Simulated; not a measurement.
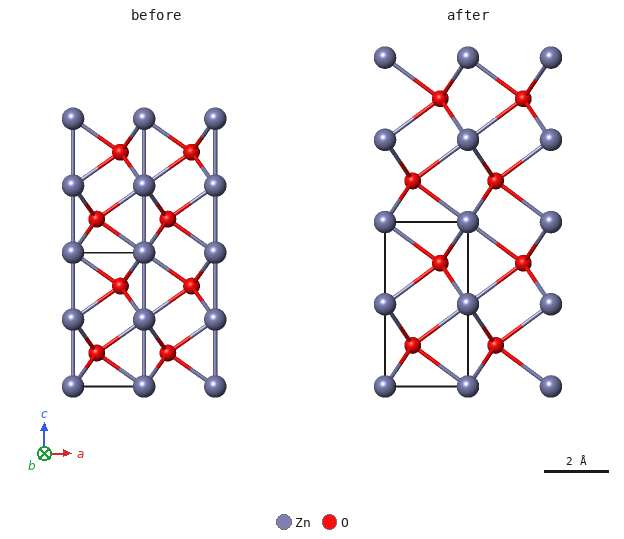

The structure of crystalline ZnO (built on the NiAs type) before (left) and after (right) a relaxation, at one scale.

Style: ball-and-stick. Shown: the cell of the calculation, repeated 2 × 1 × 2 with one cell outlined, along the b axis.

These are results of an electronic-structure code, DFT, PBE, plane waves, PAW, not measurements.

Input
```yaml
crystal:
  lattice:
    - [2.59330443, 0.0, 0.0]
    - [-1.296652215, 2.2458675161, 0.0]
    - [0.0, 0.0, 4.2270862209]
  atoms:
    - { symbol: Zn, position: [0.0, 0.0, 0.0] }
    - { symbol: Zn, position: [0.0, 0.0, 0.5] }
    - { symbol: O, position: [0.3333333333, 0.6666666667, 0.25] }
    - { symbol: O, position: [0.6666666667, 0.3333333333, 0.75] }
kpoints:
  mp_grid: { grid: [12, 12, 6] }
hamiltonian:
  xc: pbe
scf:
  occupations: { method: fermi_dirac, width: 0.02 }
relax:
  f_tol: 0.005
  cell: {}
```

Command:
```bash
dft run input.yaml --threads 2 --pin off --max-ram 2211MiB --backend cpu --events-out ev --progress --plain --runs-dir out
```

What changed between the two?

Answer. Over 11 accepted moves (14 points after the start) the energy falls by 2192 meV per atom. All forces vanish by symmetry, so only the cell relaxes. The pressure goes from 268.28 to 0.00 GPa. At 3 points the geometry stayed and the basis and grid were re-selected for the new cell (energy shift of 165 meV per atom at most each time). No atom moves by more than 0.005 Å relative to the cell. Cell: a = b 2.593 → 3.025 Å (+16.7 %), c 4.227 → 5.192 Å (+22.8 %). Volume +67.1 %. Some distances before and after: Zn1–Zn2 2.114 → 2.596 Å, Zn1–O3 1.833 → 2.176 Å. Bond angles that change, for instance: Zn1–O3–Zn2 70.4° → 73.2°, O3–Zn1–O4 89.9° → 91.9°, Zn1–O3–Zn1 90.1° → 88.1°. The space group stays P6_3/mmc (No. 194).

Time and hardware: the PBE relaxation behind this (4 atoms in its input) took 25 s on 2 threads of Arm Neoverse V1, with a peak memory of 0.38 GiB. The host was shared, so the time is rough. The program was a development build.
